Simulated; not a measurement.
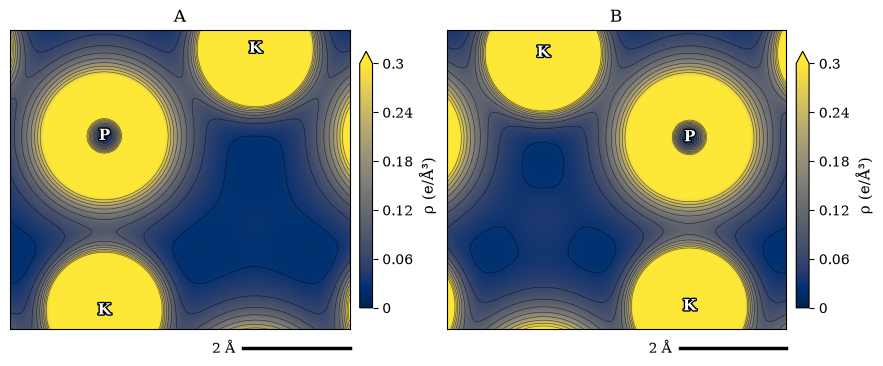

K3P. The valence electron density of two cells that differ in size, on the (001) plane of each (indices in the axes of the calculation cell), at one length scale and on one colour scale; one has 31.7 and the other 35.0 Å³ an atom.

All numbers below come from DFT PBE, scalar-relativistic, plane waves, PAW.

Core electrons are frozen (PAW), and the valence fields are smoothed inside the atomic spheres.

The larger cell:

```yaml
crystal:
  lattice:
    - [5.67555, 0.00000, 0.00000]
    - [-2.83777, 4.91517, 0.00000]
    - [0.00000, 0.00000, 10.02554]
  atoms:
    - { symbol: K, position: [0.00000, 0.00000, 0.25000] }
    - { symbol: K, position: [0.00000, 0.00000, 0.75000] }
    - { symbol: K, position: [0.33333, 0.66667, 0.92127] }
    - { symbol: K, position: [0.66667, 0.33333, 0.07873] }
    - { symbol: K, position: [0.66667, 0.33333, 0.42127] }
    - { symbol: K, position: [0.33333, 0.66667, 0.57873] }
    - { symbol: P, position: [0.33333, 0.66667, 0.25000] }
    - { symbol: P, position: [0.66667, 0.33333, 0.75000] }
```

The smaller cell: a = 5.496 Å, b = 5.496 Å, c = 9.699 Å, α = 90.00°, β = 90.00°, γ = 120.00°.

Q: Which panel shows the smaller cell, and what does the compression change?

A: Panel B is the smaller cell, by 9 % in volume. From the larger cell to the smaller, the shortest K–P contact goes from 3.28 to 3.17 Å, and the density at its midpoint from 0.11 to 0.12 e/Å³; the pressure goes from 0.5 to 2.4 GPa; the Kohn–Sham gap goes from 0.26 eV to 0.41 eV.

Run times: of two timed runs behind this (PBE fixed-volume relaxation; inputs of 8 atoms), the shorter took 32 s of wall time and the longer 38 s, on one thread of Intel Xeon 6975P-C (Granite Rapids). Launch command: `dft run input.yaml --threads 1 --pin off --max-ram 2560MiB --backend cpu --events-out ev --progress --plain --runs-dir out`. The hosts were shared, so the times are rough. The program was a development build.
